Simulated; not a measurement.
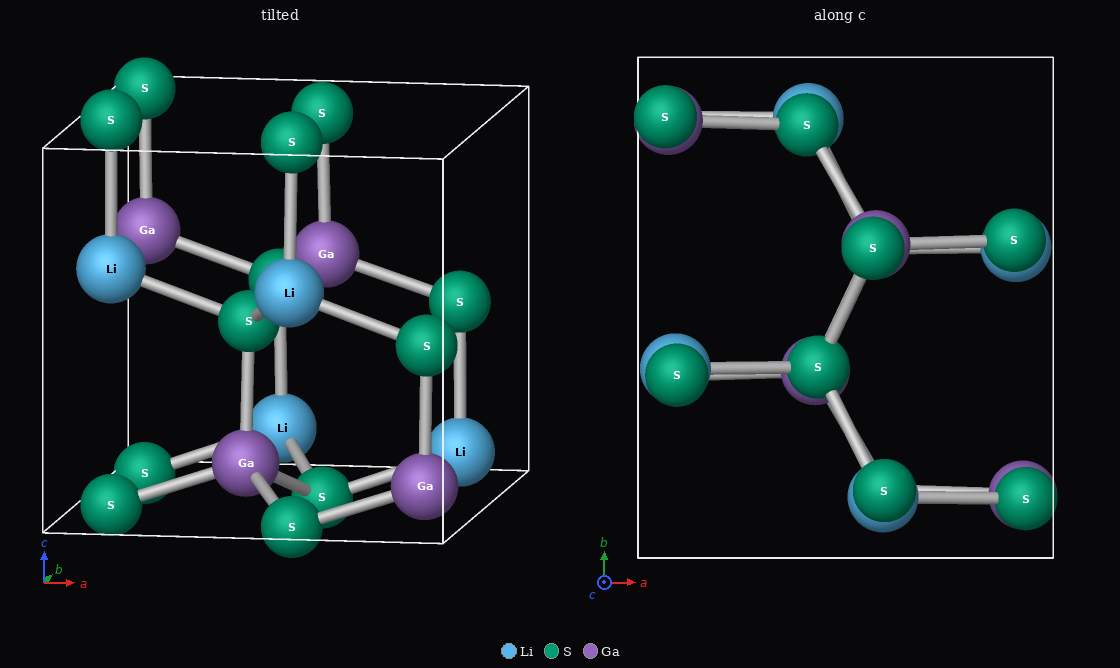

Ball-and-stick representation of a periodic structure, projected slightly off an axis and along the c axis. The edges of the conventional unit cell are marked. Cell: a = 6.46 Å, b = 7.79 Å, c = 6.18 Å, α = 90.00°, β = 90.00°, γ = 90.00°.

Origin: a generated cell, made by putting these elements into a known structure type (the compound may or may not exist in this form); unrelaxed. It was the input of a calculation with the program.

Describe the arrangement of the atoms.

Answer. The stoichiometry is LiGaS$_{2}$. The structure has Pna2_1 (No. 33) symmetry and a primitive orthorhombic lattice. The cell comprises 4 formula units: 4 Li, 4 Ga, 8 S. Li is linked to four S in a tetrahedral arrangement at about 2.4 Å. S bonds to two Li and two Ga in a distorted tetrahedral arrangement (about 2.4 Å to Li, 2.3 Å to Ga). The Ga atoms are each bonded to four S in a tetrahedral arrangement at about 2.3 Å. The bonds build a three-dimensional framework.

Computational set-up: unnamed code, DFT, PAW plane waves, PBE, a plane-wave cutoff of 420 eV, Brillouin-zone sampling on a 4×4×4 mesh, Methfessel-Paxton smearing of 0.14 eV, no spin polarisation.

Metal or not?

Answer. An insulator at this level, with a gap of 3.25 eV on the k-mesh.

What are the atomic charges by Bader's partition?

Answer. Li +0.87 e; Ga +1.25 e; S -1.06 e.

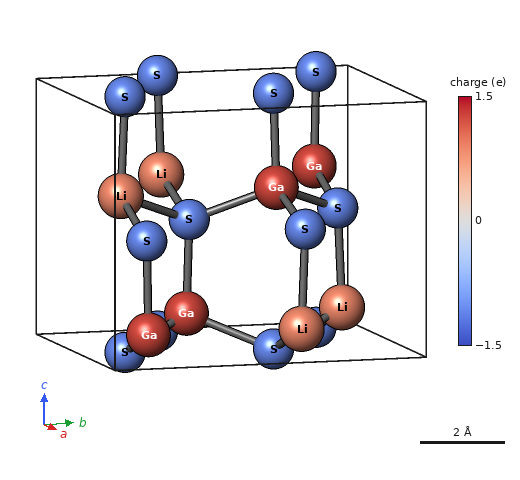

The atoms coloured by those charges. The run's cell of 16 atoms is drawn.

Are forces and stress small enough to call this relaxed?

Answer. No. The largest force is 0.27 eV/Å, on S. The pressure is 3.5 GPa, so the cell would expand.

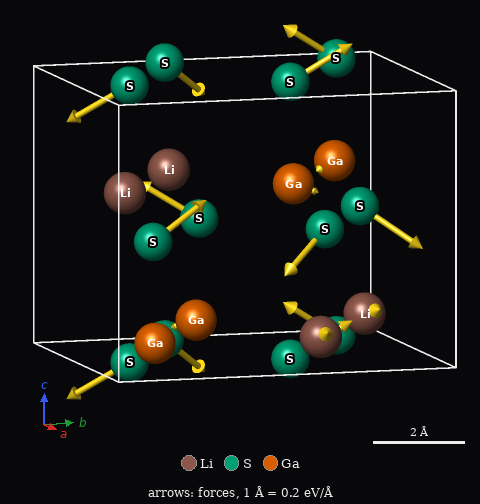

The forces as arrows. The run's cell of 16 atoms is drawn.

Timing: the run behind this (16 atoms in its input) took 4.3 min on one thread (processor not recorded). The program was a development build.
